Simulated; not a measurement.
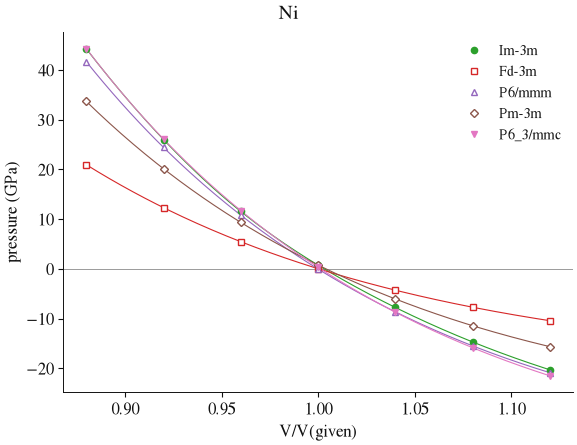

The picture above shows the pressure against V/V(given), with one curve for each structure, for Ni.

How it was computed, with an electronic-structure code: plane-wave DFT, scalar-relativistic PAW made under PBE with cores redone for the functional, no dispersion; the given relaxed cell is scaled uniformly, energy at zero smearing counts from the unscaled cell, pressure at the given Fermi-Dirac smearing is positive in compression. Level: LDA, spin-polarised.

```csv
setting,value
wave cutoff,420 eV
smearing width,0.05 eV
```

Settings that differ: Im-3m: k mesh 19×19×19; Fd-3m: k mesh 12×12×12; P6/mmm: k mesh 11×11×15; Pm-3m: k mesh 14×14×14; P6_3/mmc: k mesh 17×17×9; V(given) differs: Im-3m 10.04 Å³/atom, Fd-3m 15.07 Å³/atom, P6/mmm 10.23 Å³/atom, Pm-3m 11.50 Å³/atom, P6_3/mmc 10.05 Å³/atom.

Tabulate the plotted points.

Im-3m:
| V/V(given) | pressure (GPa) |
| --- | --- |
| 0.88 | 44.26 |
| 0.92 | 26.00 |
| 0.96 | 11.54 |
| 1.00 | 0.74 |
| 1.04 | −7.77 |
| 1.08 | −14.71 |
| 1.12 | −20.31 |

Fd-3m:
| V/V(given) | pressure (GPa) |
| --- | --- |
| 0.88 | 20.95 |
| 0.92 | 12.31 |
| 0.96 | 5.46 |
| 1.00 | 0.03 |
| 1.04 | −4.29 |
| 1.08 | −7.72 |
| 1.12 | −10.43 |

P6/mmm:
| V/V(given) | pressure (GPa) |
| --- | --- |
| 0.88 | 41.68 |
| 0.92 | 24.42 |
| 0.96 | 10.79 |
| 1.00 | −0.04 |
| 1.04 | −8.65 |
| 1.08 | −15.49 |
| 1.12 | −20.89 |

Pm-3m:
| V/V(given) | pressure (GPa) |
| --- | --- |
| 0.88 | 33.69 |
| 0.92 | 20.13 |
| 0.96 | 9.34 |
| 1.00 | 0.76 |
| 1.04 | −6.06 |
| 1.08 | −11.44 |
| 1.12 | −15.65 |

P6_3/mmc:
| V/V(given) | pressure (GPa) |
| --- | --- |
| 0.88 | 44.32 |
| 0.92 | 26.10 |
| 0.96 | 11.71 |
| 1.00 | 0.31 |
| 1.04 | −8.72 |
| 1.08 | −15.87 |
| 1.12 | −21.52 |

Caveats: search for a lower magnetic state is off (Fd-3m, P6/mmm, Pm-3m, P6_3/mmc).

Run times: 35 timed runs behind this (inputs of 2 to 3 atoms) took 3.2 to 89 s of wall time each (median 4.1 s), on 2 threads of Arm Neoverse V1 (where recorded). Some hosts were shared, so the times are rough. The program was a development build.
